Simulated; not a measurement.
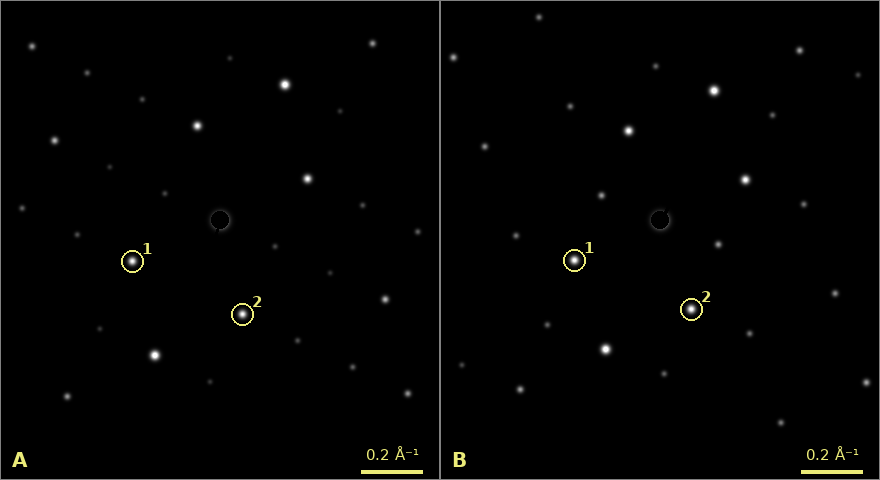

Kinematic electron diffraction patterns (200 kV, B = 0.5 Å², same scale) along [101] of the run's own cell, for the start and the end of one relaxation of LaSi with the program, DFT PBE, scalar-relativistic, plane waves, PAW. k mesh 4×8×6. The start is a known structure type, and the relaxation ends in the nearest stationary point of its symmetry, not necessarily the ground state. Spot 1 is -1 -1 1 and spot 2 is 1 -1 -1 in both.

Start structure:

```
La Si
1.0
     8.01100    0.00000    0.00000
     0.00000    4.29489    0.00000
     0.00000    0.00000    5.90875
La Si
4 4
Cartesian
  6.5690 1.0737 0.7386
  2.5635 1.0737 2.2158
  1.4420 3.2212 5.1702
  5.4475 3.2212 3.6930
  1.0014 1.0737 4.0770
  5.0069 1.0737 4.7861
  7.0096 3.2212 1.8317
  3.0041 3.2212 1.1227
```

Which pattern belongs to the start structure, and which to the relaxed one?

B is the start: its cell gives d(1) = 3.187 Å, d(2) = 3.187 Å and an angle of 84.2°. A is the relaxed structure, with d(1) = 3.110 Å (-2.4 %), d(2) = 3.110 Å (-2.4 %) and 78.3°.

Name reflections whose intensity changes strongly on relaxation.

1 0 -1 goes from 8.6 to 0.65 % of the strongest spot; 3 0 -3 goes from 6.4 to 16 % of the strongest spot.

What did the relaxation do to the structure and the energy?

The volume changed by +1.1 % to 25.68 Å³ an atom; with the mean shift removed, the atoms moved by up to 1.41 Å relative to the cell; the space group stayed Pnma (No. 62); the free energy fell by 2100 meV an atom. Relaxed cell: a = 8.454 Å, b = 4.011 Å, c = 6.059 Å, α = 90.00°, β = 90.00°, γ = 90.00°.

The PBE cell relaxation behind this (8 atoms in its input) took 3.4 min of wall time on 4 threads of Arm Neoverse V1, with a peak memory of 0.83 GiB. Launch command: `dft run input.yaml --threads 4 --pin off --max-ram 8192MiB --backend cpu --events-out ev --progress --plain --runs-dir out`. The host was shared, so the time is rough. The program was a development build.
